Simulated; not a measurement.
## Band-structure calculation of Si

- system: Si (R-3m, 8 atoms in the cell)
- method: DFT r2SCAN, scalar-relativistic, plane waves, PAW, no spin polarisation

The structure was made by a generator, so it may or may not be a known phase. Figures and captions count atoms from 1; the log counts them from 0 in places.

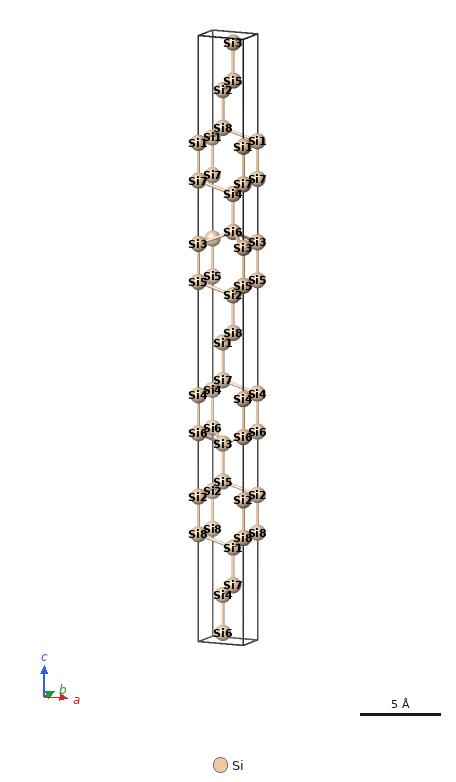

**Figure 1.** The structure as given in the input (ball-and-stick view of the cell 3 times as large as that of the calculation, set on its symmetry axes, seen at an oblique angle; atoms are numbered from 1 in the order of the input).

## Results in brief

```tsv
quantity	value
outcome	converged
space group (tolerance 0.01 Å)	R-3m (166)
electrons treated	32
free energy	−5112.4809 eV
Fermi energy	6.439 eV
gap on the k-point mesh	0.75 eV
gap on the band path	0.75 eV
pressure	−1.32 GPa
largest force (length of the vector)	0.008 eV/Å
hardware	1 thread of AMD EPYC (Zen 5), 16 GiB of memory available, shared host
wall time	3.3 min
peak memory	1.9 GiB
```

## Input
```yaml
crystal:
  lattice:
    - [1.9296095599, 1.1140605988, 12.6798698286]
    - [-1.9296095599, 1.1140605988, 12.6798698286]
    - [0.0, -2.2281211977, 12.6798698286]
  atoms:
    - { symbol: Si, position: [0.822928237, 0.822928237, 0.822928237] }
    - { symbol: Si, position: [0.2392802477, 0.2392802477, 0.2392802477] }
    - { symbol: Si, position: [0.656182511, 0.656182511, 0.656182511] }
    - { symbol: Si, position: [0.4064797959, 0.4064797959, 0.4064797959] }
    - { symbol: Si, position: [0.5935202041, 0.5935202041, 0.5935202041] }
    - { symbol: Si, position: [0.343817489, 0.343817489, 0.343817489] }
    - { symbol: Si, position: [0.7607197523, 0.7607197523, 0.7607197523] }
    - { symbol: Si, position: [0.177071763, 0.177071763, 0.177071763] }
basis:
  ecutwfc: 500
kpoints:
  mp_grid: { grid: [12, 12, 12] }
  band_path:
    path:
      - [[0.0, 0.0, 0.0], [0.5, 0.5, 0.5], [0.82818701, 0.17181299, 0.5]]
      - [[0.5, -0.17181299, 0.17181299], [0.5, 0.0, 0.0], [0.0, 0.0, 0.0], [0.33590649, -0.33590649, 0.0]]
      - [[0.66409351, 0.0, 0.33590649], [0.5, 0.0, 0.5], [0.0, 0.0, 0.0]]
    npoints: 14
hamiltonian:
  xc: r2scan
scf:
  occupations: { method: gaussian, width: 0.02 }
  n_extra_bands: 20
output:
  forces: true
  stress: true
  eigenvalues: true
  populations: true
  dos: { projected: true, de: 0.02, nscf_kmesh: { grid: [18, 18, 18] } }
  bader: true
  write_density: true
  write_potential: true
  elf: true
  volumetric_format: npy
```

Launched with:
```bash
dft run input.yaml --threads 1 --pin off --max-ram 2560MiB --backend cpu --events-out ev --progress --plain --runs-dir out
```

## Log
```
basis.fft_grid_basis auto: the FFT boxes are laid along the combinations [[1, -1, 0], [0, 1, 0], [0, -1, 1]] of the cell's own vectors, 3.859, 12.874 and 3.859 Å long. The dense box has 30×96×30 points. Along the cell's own vectors, as sized, it would have 96×96×96, 10.24 times as many. Of the 12 symmetry operations that the crystal satisfies within crystal.symmetry.tolerance (time reversal apart; of a slab, those that keep its plane) the dense box along the cell's own vectors carries 12, and the one as laid loses 8 of those. basis.fft_grid_basis: typed keeps the cell's own vectors: state it where this run's energies or levels are differenced outside the engine with another run's, or held beside a run that keeps those vectors. Those combinations have planes normal to reciprocal vector 3, as the cell's own vectors have. Each planar average written beside output.write_density, output.write_potential has a row for each plane of the box: 30. The volumetric files lie along those combinations, not along the cell's own vectors: a cube or XSF file states them, and fields.json those of NumPy files.
scf.n_extra_bands = 20 over 16 filled bands (N_el = 32.0): the run solves 36 bands
Engine: dft, x86_64-unknown-linux-gnu
Pseudopotentials: kind: paw
Pseudopotential: Si, paw, valence charge 4, recommended cutoff 500 eV (meta_gga), Si.paw
Functional definition: r2SCAN
  parameter k0 = 0.174
  parameter k1 = 0.065
  parameter a1 = 4.9479
  exchange = r2scan_x(k0 = k0, k1 = k1, a1 = a1)
  correlation = r2scan_c
Crystal: 8 atoms, lattice volume = 163.548 Å³
Basis set: ecut = 500 eV, 4151 PW (Γ), FFT grids on a1−a2, a2, −a2+a3, exchange–correlation on 120×384×120 points (64 copies of the dense FFT grid, shifted against one another)
Bands: 36, of which v1, the nominal top of the filled ones, is band 16 counted from 1 (15 counted from 0)
Symmetry: 12 space group operations
Space group: R-3m (ITA 166), of the structure as read, at distance tolerance 5.5e-5 Å
k-points: 189 of 1728
Non-local potential: Si, projectors of the file, l = 0: 2, l = 1: 2, l = 2: 2
PAW form: soft (Blöchl's): semilocal exchange-correlation on the pseudo side does not see the compensation charge
PAW frozen core: Si, regenerated for the run's functional (the file was generated under x = pbe(κ = 0.804, μ = 0.2195149727645171), c = pbe(β = 0.06672455060314922))
PAW one-centre angular grid: Si, 302 points (default); XC on 160 Gauss nodes
Initial density: superposition of atomic densities (neutral atoms: chi_scale 0, normalization atom), corrected by the library's trained network
Initial wavefunctions: pseudopotential atomic-orbital guess
Functional: x = r2scan, c = r2scan; τ floored in thin density (d = 2e-4 eV/Å³)
SCF iter   1: F=—  HF=-5112.423416 eV  |F-HF|=—  |Δ(HF+E_count)|=         —  Δρ=3.32e-3  dr2=1.53e-2  dr2_τ=4.63e-2  ethr=1.77e-3  ⟨swp⟩=6.3  Hψ=37105  notcnv=0  defer=1143
preconditioner: auto → Resta (q_TF=auto, 2.079 Å⁻¹)  ε∞=3.3  [insulator: Δε(μ)=0.717 eV  Ē_g=10.787 eV  σ=0.020 eV  W_gap=1.00  n_scr=32 (ndim 8)  ℏωp=16.4 eV  f_vac=0.000  D(μ)=0.00/eV (n_scr^D=0)  ε∞_Penn≈3.3]
SCF iter   2: F=—  HF=-5112.482110 eV  |F-HF|=—  |Δ(HF+E_count)|=   5.87e-2  Δρ=2.18e-3  dr2=6.23e-3  dr2_τ=2.24e-5  ethr=4.79e-5  ⟨swp⟩=2.0  Hψ=12612  notcnv=0  defer=2476
SCF iter   3: F=—  HF=-5112.480971 eV  |F-HF|=—  |Δ(HF+E_count)|=   1.14e-3  Δρ=2.88e-4  dr2=7.00e-4  dr2_τ=6.91e-6  ethr=1.95e-5  ⟨swp⟩=2.9  Hψ=8545  notcnv=0  defer=2476
SCF iter   4: F=—  HF=-5112.480934 eV  |F-HF|=—  |Δ(HF+E_count)|=   3.78e-5  Δρ=1.07e-4  dr2=1.84e-5  dr2_τ=6.74e-7  ethr=2.19e-6  ⟨swp⟩=2.0  Hψ=5043  notcnv=0  defer=2476
SCF iter   5: F=—  HF=-5112.480882 eV  |F-HF|=—  |Δ(HF+E_count)|=   5.16e-5  Δρ=3.21e-5  dr2=1.16e-6  dr2_τ=1.27e-8  ethr=5.75e-8  ⟨swp⟩=2.2  Hψ=7410  notcnv=0  defer=2476
SCF iter   6: F=-5112.480882 eV  HF=-5112.480882 eV  |F-HF|=4.01e-8  |Δ(HF+E_count)|=   3.90e-7  Δρ=4.88e-6  dr2=4.22e-8  dr2_τ=5.61e-10  ethr=3.13e-10  ⟨swp⟩=15.8  Hψ=56694  notcnv=0
SCF 1 converged in 6 iterations: F = -5112.480882 eV  dr2 = 4.22e-8
  greatest PAW one-centre occupation: 0.642 electrons in one spin orbital (limit 2), on the Si atom at site 7 (counted from 0), in its partial waves of l = 0
NSCF: frozen V_eff on 101 k-points
NSCF: frozen V_eff on 580 k-points
SCF converged after 6 iterations
Free energy (F): -5112.480882 eV
Harris-Foulkes:  -5112.480882 eV  (|F-HF|=4.01e-8)
Internal energy: -5112.480882 eV  (E = F + TS)
E sigma→0 (E₀):  -5112.480882 eV
Fermi energy:    6.439108 eV
--- Per-component energies (eV) ---
  E_band       = 22.428083
  E_kinetic    = 321.377285
  E_local      = -219.443624  (includes V_loc(G=0)·N_el)
  E_nonlocal   = 199.193183
  E_hartree    = 61.153426
  E_xc         = -411.180562
  E_vxc        = -396.784037  (∫ρ·V_xc dr)
  E_paw        = -4155.842954  (= ΣΔE_a)
  E_vpaw       = -19.758839  (= ΣTr[D̂ρ^β])
  E_aug_tail   = 0.000034  (compensation charges beyond the density's cutoff)
  E_vtau       = 15.537231  (kinetic-family band-sum trace: ∫τ·v_τ [+ j·A + Jᵃ·Aᵃ] dr)
  E_ewald      = -907.126206
  E_core_change = -0.611464  (= ΣΔE_core)
  E_smearing   = -0.000000  (= −TS)
  E_closure    = -0.000000  (closes the sum)
  Σ components = -5112.480882   (vs F -5112.480882, Δ=0.00e0)
--- Forces (eV/Å), atoms counted from 1 ---
  atom   1  Si     0.00000000    -0.00000000     0.00089742
  atom   2  Si     0.00000000     0.00000000    -0.00807147
  atom   3  Si     0.00000000     0.00000000    -0.00519557
  atom   4  Si     0.00000000    -0.00000000     0.00435981
  atom   5  Si     0.00000000     0.00000000    -0.00435981
  atom   6  Si     0.00000000    -0.00000000     0.00519557
  atom   7  Si     0.00000000    -0.00000000     0.00807147
  atom   8  Si     0.00000000     0.00000000    -0.00089742
  max |Σ_I F_I| component: 4.63e-18 eV/Å
--- Stress (GPa, compression-positive) ---
       -1.345771       0.000000       0.000000
        0.000000      -1.345771      -0.000000
        0.000000      -0.000000      -1.258993
  P = ⅓ Tr σ = -1.3168 GPa (-13.168 kbar)
--- Band table (eV; the first three rows and the last of 189) ---
  k-point 0: bands = ["-6.4609", "-5.6383", "-5.6383", "-4.0804", "-1.2447", "1.8690", "1.8693", "4.6367", "4.6367", "5.1826", "5.1826", "5.1829", "5.1829", "5.8879", "6.0653", "6.0653", "7.5836", "8.2492", "8.2564", "8.4833", "8.4833", "8.7484", "9.4485", "9.4485", "9.5167", "9.5167", "9.8400", "10.1078", "10.1078", "13.0944", "13.0944", "13.3638", "13.4428", "13.9875", "13.9875", "14.1012"]
  k-point 1: bands = ["-6.3763", "-5.5991", "-5.5105", "-3.9981", "-1.1989", "1.7472", "1.9963", "3.9656", "4.4604", "4.4702", "4.7222", "4.8301", "5.2390", "5.4271", "5.7517", "5.8875", "8.0232", "8.4495", "8.7022", "8.7582", "8.8225", "8.8905", "9.3205", "9.5069", "9.6207", "9.9506", "10.0359", "10.4239", "10.5054", "12.3771", "12.4947", "12.9741", "12.9893", "13.4700", "14.4873", "14.5666"]
  k-point 2: bands = ["-6.1247", "-5.3971", "-5.2167", "-3.7541", "-1.0899", "1.5532", "1.9386", "2.7810", "3.4834", "3.7643", "4.1002", "4.1874", "4.3450", "5.0306", "5.3662", "5.4840", "7.9058", "8.1538", "8.9332", "9.0720", "9.2911", "9.3636", "9.9347", "10.0294", "10.1910", "10.5407", "10.9521", "10.9869", "11.2444", "11.6117", "12.0850", "12.6172", "12.8388", "13.0500", "14.1642", "15.2011"]
  k-point 188: bands = ["-6.2577", "-6.2435", "-4.7262", "-4.7220", "-0.2144", "-0.1950", "4.2593", "4.2613", "4.7403", "4.7403", "4.8231", "4.8231", "5.6665", "5.6665", "5.8037", "5.8037", "7.6592", "7.8991", "8.6792", "8.7269", "8.7269", "8.9822", "9.0489", "9.0489", "9.5941", "9.5941", "10.2803", "10.2803", "11.0136", "11.0311", "12.8246", "12.8246", "13.7088", "13.7088", "14.2934", "14.4873"]
--- Löwdin populations: 8 sites ---
  site symbol       q [e]
     0     Si      3.9596
     1     Si      3.9550
     2     Si      3.9621
     3     Si      3.9653
     4     Si      3.9653
     5     Si      3.9621
     6     Si      3.9550
     7     Si      3.9596
  spilling = 0.009870 (of n_electrons = 32.000000)
--- Bader charges: 8 sites ---
  site symbol  charge [e]  shift [e]
     0     Si      0.0036     0.0003
     1     Si      0.0074     0.0005
     2     Si     -0.0050     0.0002
     3     Si     -0.0060     0.0005
     4     Si     -0.0060     0.0005
     5     Si     -0.0050     0.0002
     6     Si      0.0074     0.0005
     7     Si      0.0037     0.0003
  estimated error of the sums over rays = 1.3e-4 e
```

## File bader_charges.tsv
```
# site	symbol	x_ang	y_ang	z_ang	partial_charge_e	electrons	volume_ang3	relative_density_drop	shared_charge_e	partial_wave_shift_e
# quadrature_error_electrons = 1.3e-4
0	Si	0.0000	0.0000	31.3039	0.00365	13.99635	20.35	-	0.00365	0.00026
1	Si	0.0000	0.0000	9.1021	0.00739	13.99261	20.23	-	0.00739	0.00052
2	Si	0.0000	0.0000	24.9609	-0.00501	14.00501	20.54	-	-0.00501	0.00023
3	Si	0.0000	0.0000	15.4623	-0.00603	14.00603	20.65	-	-0.00603	0.00055
4	Si	0.0000	0.0000	22.5773	-0.00603	14.00603	20.65	-	-0.00603	0.00055
5	Si	0.0000	0.0000	13.0787	-0.00501	14.00501	20.54	-	-0.00501	0.00023
6	Si	0.0000	0.0000	28.9375	0.00739	13.99261	20.23	-	0.00739	0.00052
7	Si	0.0000	0.0000	6.7357	0.00366	13.99634	20.35	-	0.00366	0.00026
```

## File populations.tsv
```
# site	symbol	l	j	q
# orbitals = lowdin
# n_electrons = 32.000000
# spilling = 0.009870
0	Si	0_3S	-	1.175372
0	Si	1_3P	-	2.784275
1	Si	0_3S	-	1.174868
1	Si	1_3P	-	2.780118
2	Si	0_3S	-	1.178466
2	Si	1_3P	-	2.783676
3	Si	0_3S	-	1.180076
3	Si	1_3P	-	2.785225
4	Si	0_3S	-	1.180076
4	Si	1_3P	-	2.785225
5	Si	0_3S	-	1.178466
5	Si	1_3P	-	2.783676
6	Si	0_3S	-	1.174868
6	Si	1_3P	-	2.780118
7	Si	0_3S	-	1.175372
7	Si	1_3P	-	2.784275
```

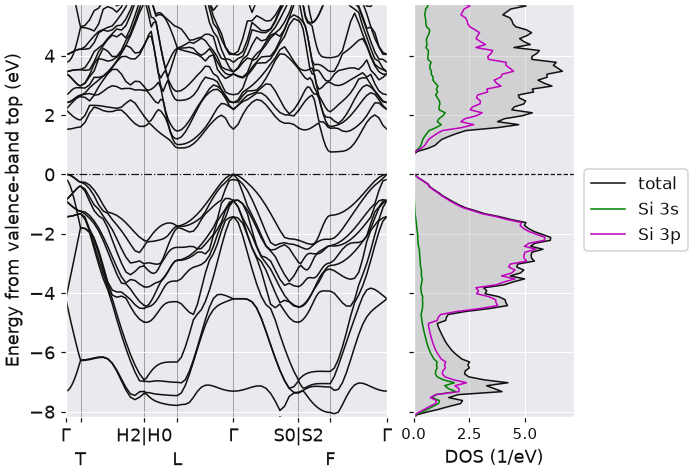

**Figure 2.** Band structure along Γ–T–H2|H0–L–Γ–S0|S2–F–Γ and density of states (projected on Löwdin-orthogonalised atomic shells), with energies from the valence-band top. There is a gap of 0.75 eV on this path, indirect, from Γ to F.

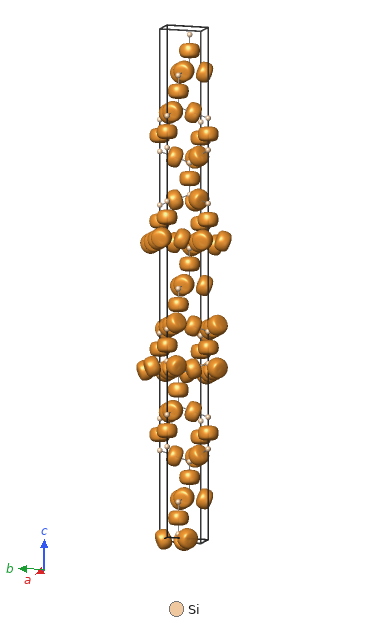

**Figure 3.** Isosurface of the ELF at 0.75 (orange), seen at an oblique angle. Core shells and regions of very low density are left out. Sticks mark near contacts. The outline is the cell set on symmetry axes. The ELF exceeds this value in 48 regions between bonded Si–Si atoms (shared pairs), counted in one cell of 24 atoms.  Values along some short contacts: The plotted fields are those of the smooth pseudo-waves, so they aren't physical inside the PAW spheres.

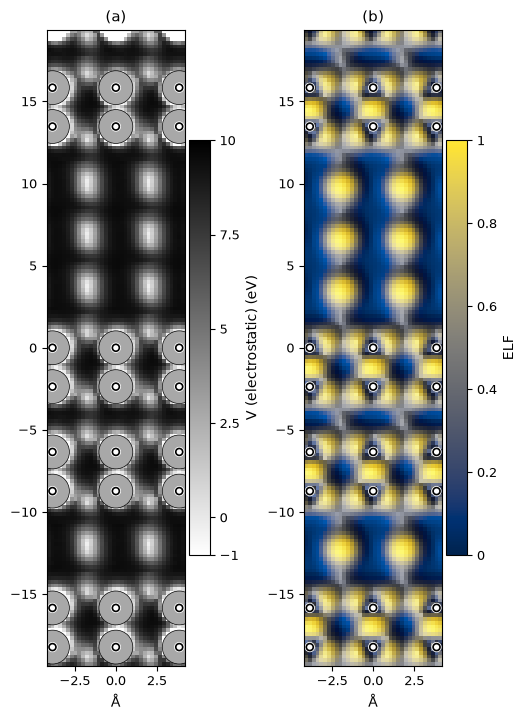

**Figure 4.** (a) electrostatic potential (local pseudopotential plus Hartree) felt by an electron; (b) ELF on the (010) plane of the conventional cell. Circles mark the nuclei in the plane (Si). Grey discs, where drawn, cover atomic cores. The plane passes through Si nuclei. Outside the cores the potential energy rises away from the atoms and is highest about 2.4 Å from the nearest atoms; outside the discs it spans about 10 eV, and its zero is arbitrary.
